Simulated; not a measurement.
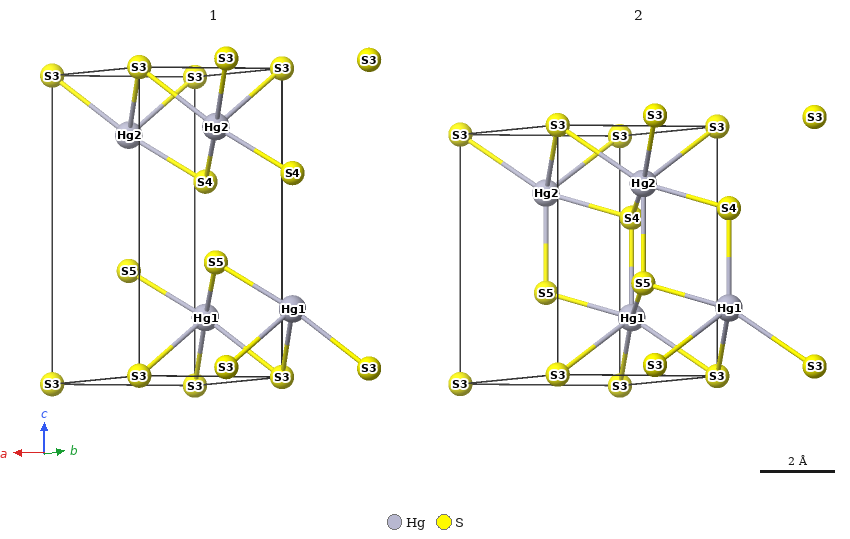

Two geometries of crystalline Hg2S3 (built on the A-type sesquioxide_164 type) (coarse preliminary run), drawn at one scale. One is the start of a relaxation, the other its converged end. A ball-and-stick model of the cell of the calculation, repeated 1 × 2 × 1 with one cell outlined, seen from a free direction.

Theory: DFT PBE, scalar-relativistic, plane waves, PAW. Settings: plane-wave cutoff 420 eV; k-point mesh 6 × 6 × 4; occupations gaussian; smearing width 0.1 eV; no spin polarisation; cell and atoms relaxed; force threshold 0.04 eV/Å; at most 70 steps.

Which of the two is the end point?

Answer. Structure 1 is the relaxed one. Case: A-type sesquioxide type (P-3m1, No. 164). After 12 accepted moves (14 points after the start) the energy has fallen by 0.942 eV per cell of the calculation. The largest force component goes from 0.65 to 0.0031 eV/Å. The pressure goes from 1.87 to −0.01 GPa. The SCF was repeated twice at an unchanged geometry on a basis and grid sized afresh for the cell, which shifted the energy by 33.1 meV per cell of the calculation at most. The largest moves relative to the cell, 0.37 Å, are those of Hg1 and Hg2. Hg1 goes along −c. By element the largest moves are Hg 0.37 Å, S 0.04 Å. The volume changes by −1.0 %, with a = b 4.348 → 3.891 Å (−10.5 %), c 6.765 → 8.368 Å (+23.7 %). Near-neighbour distances that change, for instance: Hg1–S4 2.706 → 3.683 Å, Hg1–S3 3.008 → 2.805 Å, Hg1–S5 2.618 → 2.609 Å. Near contacts open: Hg1–S4 (2.71 → 3.68 Å), Hg2–S5 (2.71 → 3.68 Å). Bond angles that change, for instance: Hg1–S5–Hg1 112.3° → 96.4°, S5–Hg1–S5 112.3° → 96.4°. The space group stays P-3m1 (No. 164). The run took 44 s on 1 thread of Intel(R) Xeon(R) 6975P-C (Granite Rapids), with other jobs on the host, peak memory 0.45 GiB.
